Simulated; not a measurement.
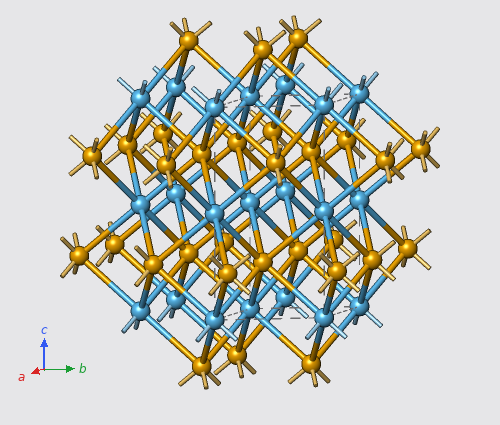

The picture shows a finite piece of the underlying net of a crystal structure, nodes on the atoms' positions. Nodes are coloured by topological kind. Edges to nodes outside the piece are drawn as stubs.

Q: Describe the net.

A: A binodal (6,6)-connected, three-periodic net. It is the nia net, known from NiAs.

Q: Give point symbol and coordination sequence of each kind of node.

A: 6-connected node: 4^9.6^6, sequence 6, 18, 42, 74, 114, 162; 6-connected node: 4^12.6^3, sequence 6, 20, 42, 74, 114, 164.

Where the net comes from. System TiS (space group P6_3/mmc, No. 194); source of the atomic positions: coordinates from a relaxation with DFT PBE, scalar-relativistic, plane waves, PAW; the starting structure was generated, so it need not be a known form of this composition. Bonds are taken as S–Ti below 2.8 Å. Atoms with one bond or none are removed and atoms with two bonds are replaced by edges, until no such atom is left. Ti is a 6-connected node; S is a 6-connected node, in the ratio 1:1.

The PBE cell relaxation behind this (4 atoms in its input) took 28 s of wall time on 2 threads of Intel Xeon Platinum 8488C (Sapphire Rapids), with a peak memory of 0.47 GiB. The host was shared, so the time is rough. The program was a development build.
